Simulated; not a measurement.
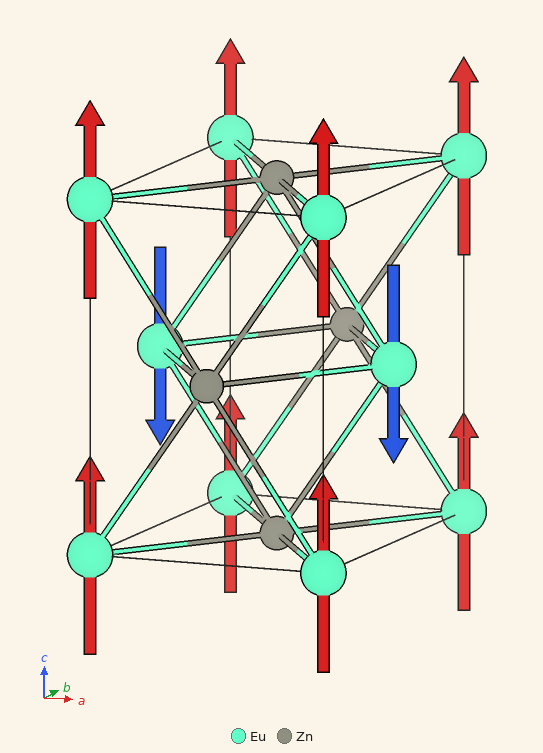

A ball-and-stick rendering, viewed slightly off an axis. Thin lines show the cell (the run's own, in a reduced setting), with boundary atoms drawn in all their periodic places. Arrows are the site magnetic moments above 0.25 μB; longer means larger, and red and blue are up and down (without spin-orbit coupling the axis itself is arbitrary).

This is the state reached for EuZn. Calculation details: DFT PBEsol, scalar-relativistic, plane waves, PAW; an energy cutoff of 420 eV, k-points about 0.24 Å⁻¹ apart, Gaussian smearing of 0.05 eV, collinear spins.

Describe the spin arrangement.

Antiferromagnetic (within this cell). Site moments: 1 Eu +6.8 μB and 1 Eu −6.8 μB. The net spin moment of the whole cell is 0.0 μB.

The structure comes from a structure type known for this compound. Earlier steps of the study may have refined or changed the cell and positions. A calculation with the program used it as input.

Timing: the PBEsol single point behind this (4 atoms in its input) needed 48 s (wall time) on 2 threads (processor not recorded). The program was a development build.
